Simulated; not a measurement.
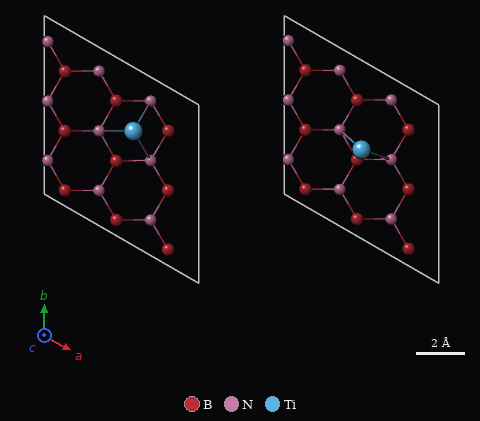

Two geometries of a slab of composition TiB$_{9}$N$_{9}$, drawn at one scale. One is the start of a relaxation, the other its converged end. Style: ball-and-stick. Shown: the cell of the calculation, outlined in the plane, without the vacuum (origin shifted), along the c axis.

Theory: DFT PBE, scalar-relativistic, plane waves, PAW. (plane-wave cutoff 420 eV; k-point mesh 2 × 2 × 1; occupations gaussian; smearing width 0.05 eV; collinear spin; atoms relaxed in a fixed cell; force threshold 0.03 eV/Å; at most 60 steps)

### Which one is relaxed?

The left one is the relaxed one. It is Ti on hBN monolayer, set down by a guess. The run prepares an end point of a later path (adatom hop) calculation, from a guessed geometry. The energy falls by 0.294 eV per cell of the calculation in 6 geometry steps. Largest force component: 0.39 eV/Å at the start, 0.0068 eV/Å at the end. The Ti atom moves most relative to the layer's centre: 1.01 Å at 67° to the normal (−c side). Largest moves by element: Ti 1.01 Å, B 0.08 Å, N 0.07 Å. The cell stays as it was. Some distances before and after: N–Ti 3.455 → 2.478 Å, N–Ti 2.788 → 2.469 Å, N–Ti 2.743 → 2.468 Å, B–N 1.449 → 1.458 Å. New bonds form, among them: N–Ti (3.46 → 2.48 Å). Bond angles that change, for instance: B–N–Ti 95.5° → 74.0°, B–N–Ti 109.4° → 125.9°, B–N–Ti 111.0° → 125.9°.

Limits of the set-up: the periodic images lie only 7.5 Å apart, so the values are limited by the cell's size.

Cost: the PBE relaxation behind this (19 atoms in its input) took 63 s of wall time on 2 threads of AMD EPYC 7B13 (Zen 3), with a peak memory of 1.1 GiB. Command: `dft run input.yaml --threads 2 --pin off --max-ram 5120MiB --backend cpu --events-out ev --progress --plain --runs-dir out`. The host was shared with other jobs. The program was a development build.
